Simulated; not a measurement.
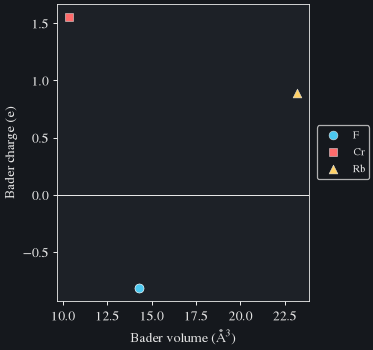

Bader charges of the atoms (positive: electrons lost), against the volumes of their basins.

The input:

```
crystal:
  lattice:
    - [4.24269474, 0.0, 0.0]
    - [0.0, 4.24269474, 0.0]
    - [0.0, 0.0, 4.24269474]
  atoms:
    - { symbol: Cr, position: [0.0, 0.0, 0.0], spin: 4.0 }
    - { symbol: F, position: [0.5, 0.0, 0.0] }
    - { symbol: F, position: [0.0, 0.5, 0.0] }
    - { symbol: F, position: [0.0, 0.0, 0.5] }
    - { symbol: Rb, position: [0.5, 0.5, 0.5] }
kpoints:
  mp_grid: { grid: [6, 6, 6], shift: [0, 0, 0] }
  band_path:
    path:
      - [0.0, 0.0, 0.0]
      - [0.0, 0.5, 0.0]
      - [0.5, 0.5, 0.0]
      - [0.0, 0.0, 0.0]
      - [0.5, 0.5, 0.5]
      - [0.0, 0.5, 0.0]
      - [0.5, 0.5, 0.5]
      - [0.5, 0.5, 0.0]
    npoints: 8
magnetization:
  spin_polarized: true
scf:
  occupations: { method: fermi_dirac }
  lower_state_search: "off"
  max_iter: 200
hamiltonian:
  pseudopotentials: { kind: paw }
  xc: pbe
  hubbard:
    projectors: all-electron-ortho-atomic
    sites: [{ species: Cr, l: d, u_eff: 2.62 }]
basis:
  ecutwfc: 420
  fft_grid_basis: typed
output:
  forces: true
  stress: true
  eigenvalues: true
  bader: true
  populations: true
  elf: true
  write_potential: true
  volumetric_format: npy
  dos:
    e_range: [-12, 8]
    de: 0.05
    projected: { site_lists: { Cr: [Cr], F: [F], Rb: [Rb] } }
checkpoint:
  read: saved_state
```

Question: Which way does charge flow, and how much?

Answer: The Bader charges are Cr +1.55 e, Rb +0.89 e and F −0.81 e. Summed over the cell, Cr gives up most (1.6 e) and F takes most (2.4 e).

Question: Which atoms take the most room?

Answer: Rb has the largest basins, 23.2 Å³ on average, and Cr the smallest, 10.3 Å³.

The structure was built from a prototype or by substitution, so it need not be a known phase.

Timing: the run behind this (5 atoms in its input) took 45 s on one thread (processor not recorded). The program was a development build.
